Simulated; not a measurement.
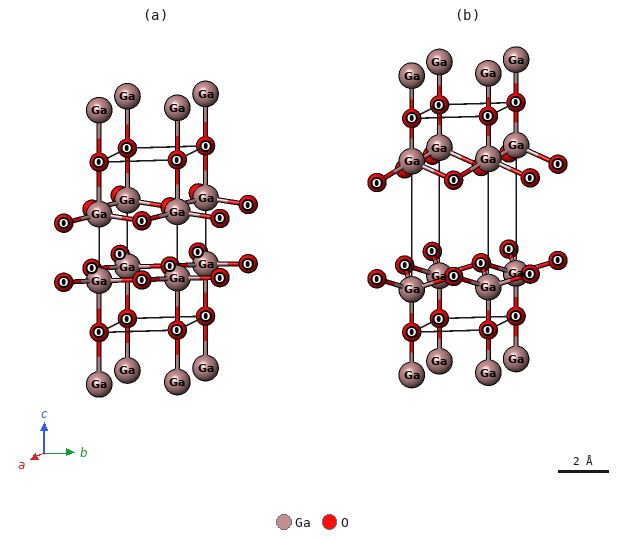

The structure of a crystal of Ga2O3 (a generated structure, set up in P-6m2) (coarse preliminary run) before (left) and after (right) a relaxation, at one scale.

A ball-and-stick model of the cell of the calculation, seen slightly off an axis.

Method: DFT PBE, scalar-relativistic, plane waves, PAW.

Input
```yaml
crystal:
  lattice:
    - [3.19109901, 0.0, 0.0]
    - [-1.5955495, 2.76357281, 0.0]
    - [0.0, 0.0, 6.9951191]
  atoms:
    - { symbol: Ga, position: [0.0, 0.0, 0.69494164] }
    - { symbol: Ga, position: [0.0, 0.0, 0.30505836] }
    - { symbol: O, position: [0.33333333, 0.66666667, 0.67360441], spin: 1.0 }
    - { symbol: O, position: [0.33333333, 0.66666667, 0.32639559], spin: 1.0 }
    - { symbol: O, position: [0.0, 0.0, 0.0], spin: 1.0 }
basis:
  ecutwfc: 420
kpoints:
  mp_grid: { grid: [6, 6, 4] }
hamiltonian:
  xc: pbe
scf:
  occupations: { method: gaussian, width: 0.1 }
  lower_state_search: "off"
output:
  forces: true
  stress: true
  eigenvalues: true
  populations: true
magnetization:
  spin_polarized: true
relax:
  adjacent_minimum: "off"
  f_tol: 0.04
  max_steps: 70
  cell: { stress_tol: 0.4 }
```

Run as
```bash
dft run input.yaml --threads 1 --pin off --max-ram 2560MiB --backend cpu --events-out ev --progress --plain --runs-dir out
```

Q: What changed between the two?

A: After 14 accepted moves (19 points after the start) the energy has fallen by 733 meV per atom. The largest force component goes from 4.7 to 0.011 eV/Å. Pressure: 7.76 GPa at the start and 0.05 GPa at the end. The line search rejected the trial step at point 16 of the run, counted from 0. At 4 points the geometry stayed and the basis and grid were re-selected for the new cell (energy shift of 14.9 meV per atom at most each time). The largest moves relative to the cell, 0.92 Å, are those of Ga1 and Ga2. Ga2 goes along −c. Largest moves by element: Ga 0.92 Å, O 0.45 Å. Cell: a = b 3.191 → 3.131 Å (−1.9 %), c 6.995 → 8.780 Å (+25.5 %). Volume +20.9 %. Some distances before and after: Ga1–O5 2.134 → 1.757 Å, Ga1–O3 1.848 → 1.923 Å. Among the angles between lasting bonds that change: O3–Ga1–O5 94.6° → 109.9°, O3–Ga1–O3 119.4° → 109.0°, Ga1–O3–Ga1 119.4° → 109.0°. The space group stays P-6m2 (No. 187). The program noted that the starting moments weren't kept.

The PBE cell relaxation behind this (5 atoms in its input) took 2.9 min of wall time on one thread of Intel Xeon Platinum 8259CL (Skylake/Cascade Lake), with a peak memory of 0.42 GiB. The host was shared with other jobs. The program was a development build.
